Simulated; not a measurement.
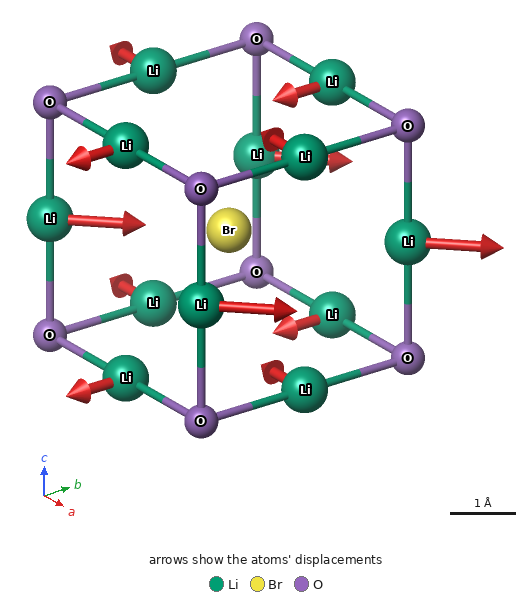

Phonons of a crystal of Li$_{3}$BrO (a generated structure), at the zone centre. The optical levels lie at 154 (×3), 250 (×3), 355 (×3), 435 (×3) cm⁻¹. One mode is drawn. Displacements are drawn as red arrows; their common scale and sign are arbitrary. Style: ball-and-stick. Shown: the cell of the calculation, from a free direction. Only the shorter bonds are drawn.

Theory: DFT PBE, scalar-relativistic, plane waves, PAW. (plane-wave cutoff 420 eV; k-point mesh 6 × 6 × 6; occupations fixed; no spin polarisation)

Frequencies are those without the non-analytic (LO–TO) term.

Which of these frequencies is the drawn mode's?

Answer. The level at 250 cm⁻¹. This is the T₂u mode (triply degenerate; one member of the set is drawn), optical level 2 of 4, counted from below, silent by symmetry (neither infrared- nor Raman-active). The Br and O atoms stay at rest; atoms of one kind move against one another, with no net shift of their sublattice.

Run time: the PBE phonon run behind this took 1.9 min on one thread of Intel Xeon Platinum 8488C (Sapphire Rapids), with a peak memory of 0.71 GiB. The host was shared with other jobs. The program was a development build.
